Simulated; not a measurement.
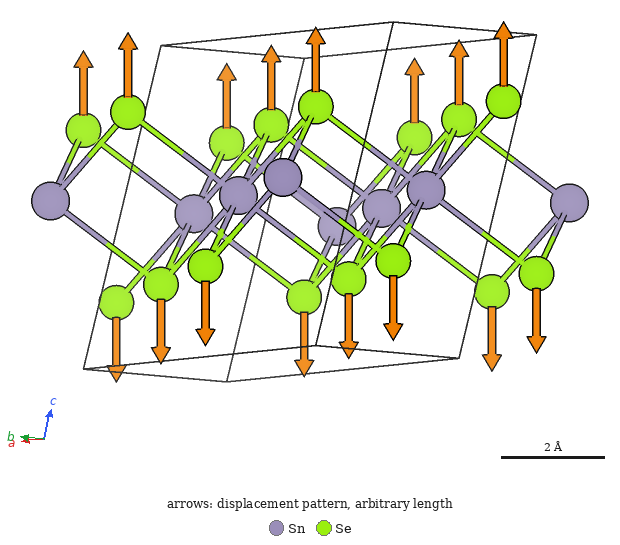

One vibrational mode of crystalline SnSe₂ (a generated structure) at the zone centre. The orange arrows give the relative displacements of the atoms. The picture is a ball-and-stick view of the conventional cell (2 times the calculation's cell), seen from a free direction. Lengths and directions refer to the drawn axes.

The calculation used an electronic-structure code, DFT PBE+D3(BJ), scalar-relativistic, plane waves, PAW. Settings: plane-wave cutoff 420 eV; k-point mesh 12 × 12 × 6; occupations gaussian; smearing width 0.01 eV; no spin polarisation.

Frequencies are those without the non-analytic (LO–TO) term.

Question: Give the symmetry, activity and frequency of this mode.

Answer: This is the A_g mode at 5.51 THz, optical level 3 of 4, counted from below (close levels taken together), Raman-active by symmetry. The Sn atoms stay at rest; all motion is along [1 0 3]; atoms of one kind move against one another, with no net shift of their sublattice.

The PBE+D3(BJ) phonon run behind this took 31 min of wall time on one thread of Arm Neoverse V2, with a peak memory of 1.8 GiB. The command was `dft run input.yaml --threads 1 --pin off --max-ram 2560MiB --backend cpu --events-out ev --progress --plain --runs-dir out`. The host was shared, and the program was a development build.
